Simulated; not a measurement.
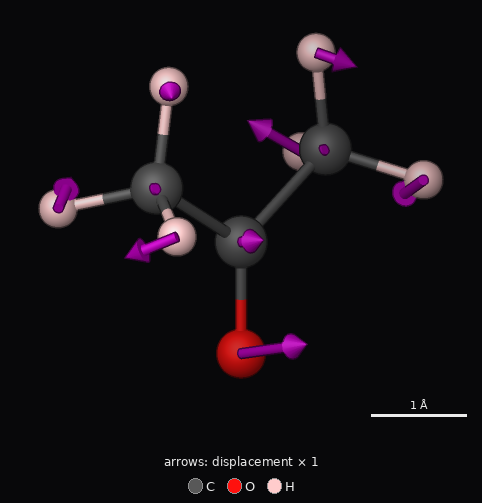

A relaxation of C₃H₆O. The starting structure is drawn; purple arrows show the displacements, at their true length. The two geometries are superimposed by the best rigid fit.

Style: ball-and-stick. Shown from a free direction.

The start comes from GFN2-xTB.

Method: RKS PBE0-D4/def2-TZVP. (force threshold 0.005 eV/Å; at most 150 steps)

### What did the optimiser do to the structure, and how much energy did it gain?

The O atom moves most after the best rigid fit: 1.01 Å. By element the largest moves are O 1.01 Å, H 0.79 Å, C 0.35 Å. Some distances before and after: C–H 1.085 → 1.093 Å. Among the angles between lasting bonds that change: C–C–H 112.8° → 109.7°, H–C–H 107.0° → 110.1°, H–C–H 109.6° → 106.8°. Among other motions, groups turn about C–C by about 65°, C–C by about 55°. Over 19 accepted moves (24 points after the start) the energy falls by 2.21 kcal/mol. The largest force component goes from 0.15 to 0.00043 eV/Å. The line search rejected the trial steps at points 9, 12, 16, 19, 22 of the run, counted from 0. The forces were under the threshold at step 20 (counted from 0), but the run went on from there.

Timing: a run of the PBE0-D4/def2-TZVP relaxation behind this (10 atoms in its input) took 79 s of wall time on 2 threads (processor not recorded). The program was a development build.
